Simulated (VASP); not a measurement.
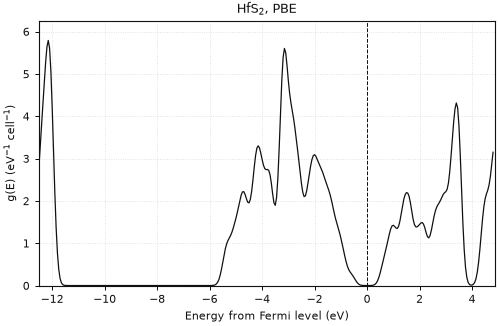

Density of states of HfS₂, space group P-3m1 (No. 164), 3 atoms in the cell, 1T (CdI2) bulk type, uniaxial (z) strain −0.5%. Method: DFT, PBE, plane waves, PAW, 12×12×4 k mesh, Fermi-Dirac smearing of 0.02 eV (VASP 6.6.1). Energies are counted from the Fermi level. The curve is built from the levels of the k mesh with Gaussians 0.3 eV wide, which also blur the band edges.

There is a gap; over the k points computed it is 1.02 eV (indirect; the smallest direct gap is 1.90 eV). The upper group of valence states starts about 5.0 eV under the valence-band top (which lies at −0.5 eV on this axis), with a gap beneath it; it holds about 12 electrons a cell.

Spin-orbit coupling is left out, which matters for Hf.

The PBE single point behind this (3 atoms in its input) took 2.3 min of wall time on one MPI rank of Intel Xeon Platinum 8488C. The command was `mpirun -np 1 vasp_std`. The host was shared, so the time is rough.
